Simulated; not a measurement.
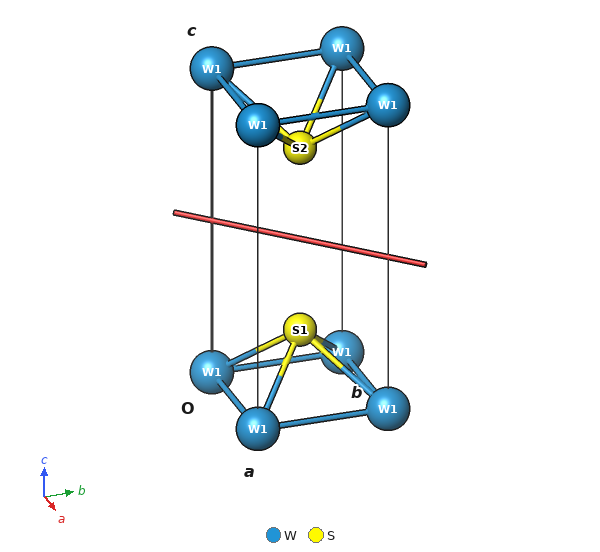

For WS₂, the geometry relaxed with DFT PBE, scalar-relativistic, plane waves, PAW; the starting structure was generated, so it need not be a known form of this composition: the coloured rod is the axis of a symmetry operation of the crystal. Symmetry computed with spglib at a tolerance of 0.002 Å; standard conventional cell.

a = 2.963 Å, b = 2.963 Å, c = 7.241 Å, α = 90.00°, β = 90.00°, γ = 90.00°.

```
atom       x       y       z
  W1  0.0000  0.0000  0.0000
  S1  0.5000  0.5000  0.2005
  S2  0.5000  0.5000  0.7995
```

Take the operation x, y, z → y, x, −z+1.

What kind of operation is it, and where does it lie?

It is a 2-fold rotation, about the line along [1 1 0] through (1/2, 1/2, 1/2).

Onto which atom does it carry each atom (up to whole multiples of a, b and c)?

W1 → W1, S1 → S2, S2 → S1.

What is the crystal's space group?

P4/mmm, No. 123.

The PBE cell relaxation behind this (3 atoms in its input) needed 2 min (wall time) on one thread of Arm Neoverse V1, with a peak memory of 0.48 GiB. The host was shared with other jobs. The program was a development build.
